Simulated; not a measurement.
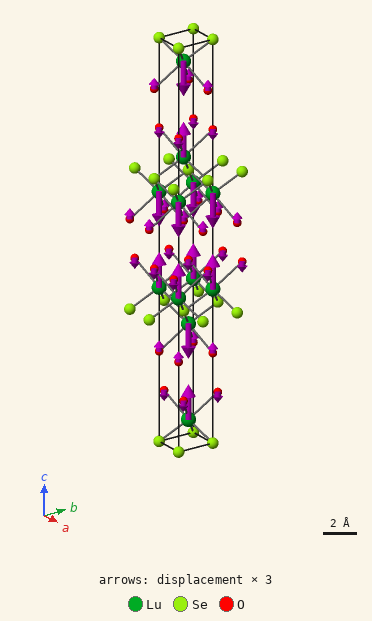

This is a relaxation of solid Lu2SeO2 (built on the Y2GeI2-166 type type). The starting structure is drawn; purple arrows show the displacements (the part carried along by the change of the cell is left out), magnified 3 times.

The picture is a ball-and-stick view of the conventional cell (3 times the calculation's cell), seen slightly off an axis. Lengths and directions refer to the drawn axes.

Computed with DFT, PBEsol, plane waves, PAW. (plane-wave cutoff 420 eV; k-point mesh 8 × 8 × 8; occupations fermi dirac; smearing width 0.03 eV; no spin polarisation; cell and atoms relaxed; force threshold 0.01 eV/Å; at most 120 steps)

**Which element moves most?**

Lutetium: up to 0.73 Å, against 0.23 Å for oxygen.

**Describe the change and its energy.**

The energy falls by 2918 meV per atom in 14 accepted moves (17 points after the start). Largest force component: 17 eV/Å at the start, 0.00037 eV/Å at the end. The pressure goes from 49.34 to 0.01 GPa. The SCF was repeated 3 times at an unchanged geometry on a basis and grid sized afresh for the cell, which shifted the energy by 12.0 meV per atom at most. The largest moves relative to the cell, 0.73 Å, are those of Lu atoms. Largest moves by element: Lu 0.73 Å, O 0.23 Å. Se stays in place. The volume changes by +18.4 %, with a = b 3.309 → 3.554 Å (+7.4 %), c 25.141 → 25.814 Å (+2.7 %). Some distances before and after: Lu–Lu 3.082 → 4.449 Å, Lu–Se 2.261 → 2.847 Å, Lu–O 2.468 → 2.151 Å, Lu–Lu 3.309 → 3.554 Å. Bond angles that change, for instance: Lu–O–Lu 84.2° → 111.4°, O–Lu–O 84.2° → 111.4°, Se–Lu–O 173.0° → 153.6°. The space group stays R-3m (No. 166). The run took 2.1 min on 2 threads of Intel(R) Xeon(R) Platinum 8488C (Sapphire Rapids) (shared host), peak memory 0.6 GiB.
